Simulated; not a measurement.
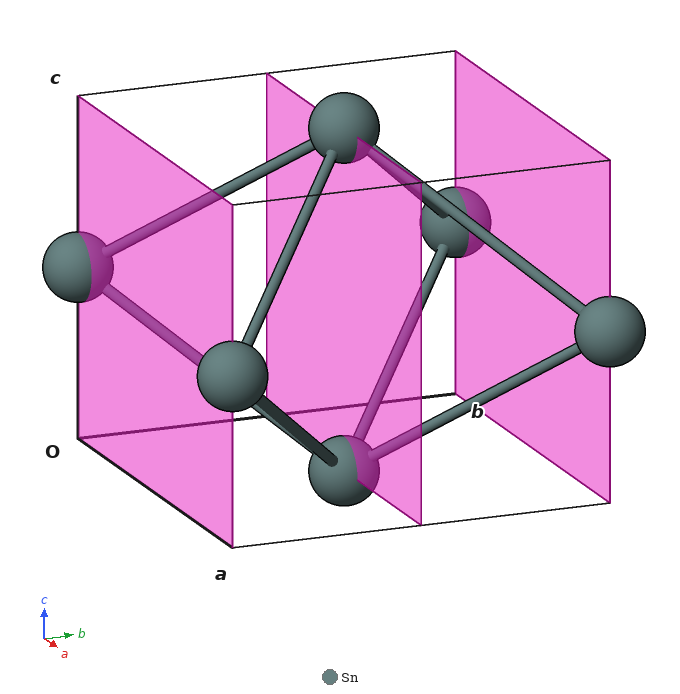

For Sn, the geometry relaxed with the program, DFT PBEsol, scalar-relativistic, plane waves, PAW; the starting structure was generated, so it need not be a known form of this composition: every member of one family of equally spaced planes, hx + ky + lz = a whole number, that cuts the unit cell is shaded (one member passes through the origin O). Geometry calculated from the standardised cell; symmetry tolerance 0.002 Å.

a = 3.908 Å, b = 3.908 Å, c = 3.431 Å, α = 90.00°, β = 90.00°, γ = 90.00°.

**Index the planes.**

(0 2 0); the opposite sign names the same planes. The member next to the origin meets the axes a never, b at 1/2, c never.

**What is the spacing?**

d = 1.954 Å.

**Which atoms of the cell lie in these planes (within 0.03 Å)?**

all 2 Sn.

Run time: the PBEsol cell relaxation behind this needed 2 min of wall time on one thread (processor not recorded). The program was a development build.
